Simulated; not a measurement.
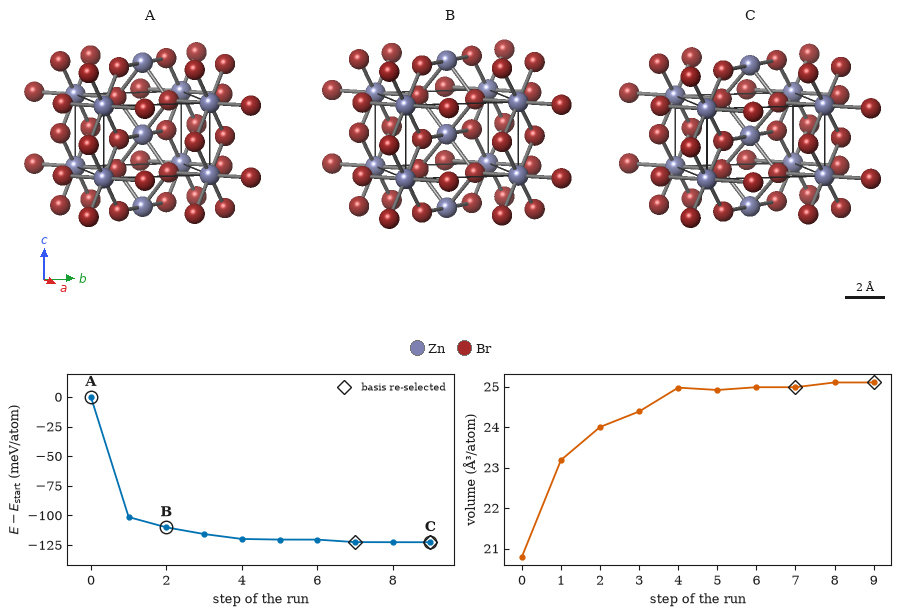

Frames of a relaxation of a crystal of ZnBr$_{2}$ (built on the rutile type), marked on the history of the run. A ball-and-stick model of the cell of the calculation, seen slightly off an axis.

Computed with DFT, PBEsol, plane waves, PAW. Settings: plane-wave cutoff 420 eV; k-point mesh 4 × 4 × 6; occupations fermi dirac; smearing width 0.03 eV; no spin polarisation; cell and atoms relaxed; force threshold 0.01 eV/Å; at most 120 steps.

Describe the path.

Answer. The energy falls by 123 meV per atom in 7 accepted moves (9 points after the start). Largest force component: 0.3 eV/Å at the start, under 0.0001 eV/Å at the end. The pressure goes from 11.20 to 0.02 GPa. At 2 points the geometry stayed and the basis and grid were re-selected for the new cell (energy shift of 2.1 meV per atom at most each time). The largest moves relative to the cell, 0.046 Å, are those of Br atoms. Zn stays in place. Cell: a = b 5.739 → 6.369 Å (+11.0 %), c 3.788 → 3.713 Å (−2.0 %). Volume +20.7 %. Among the contacts that change: Br–Zn 2.476 → 2.794 Å, Br–Zn 2.468 → 2.524 Å. Among the angles between lasting bonds that change: Br–Zn–Br 100.2° → 94.7°, Br–Zn–Br 79.8° → 85.3°, Zn–Br–Zn 100.2° → 94.7°. The space group stays P4_2/mnm (No. 136). From step 0 to 2: Br atoms move most (0.03 Å), volume +15.4 %, energy −110 meV per atom. From step 2 to 9: Br atoms move most (0.07 Å), volume +4.6 %, energy −12.6 meV per atom.

```csv
step,"E − E(0), meV/atom","largest force component, eV/Å","pressure, GPa","volume, Å³/atom",note
0,0.00,0.3037,11.20,20.796,
1,-101.38,0.1005,2.34,23.186,
2,-110.07,0.1003,0.47,24.002,
3,-115.72,0.0323,0.11,24.386,
4,-119.86,0.0191,0.18,24.975,
5,-120.40,0.0066,0.07,24.917,
6,-120.41,0.0010,-0.01,24.986,
7,-122.53,0.0028,0.08,24.986,"same geometry, new basis"
8,-122.60,0.0000,0.02,25.103,
9,-122.63,0.0000,0.02,25.103,"same geometry, new basis"
```

The PBEsol relaxation behind this (6 atoms in its input) took 31 s (wall time) on 2 threads of Arm Neoverse V2, with a peak memory of 0.44 GiB. Command: `dft run input.yaml --threads 2 --pin off --max-ram 2211MiB --backend cpu --events-out ev --progress --plain --runs-dir out`. The host was shared, so the time is rough. The program was a development build.
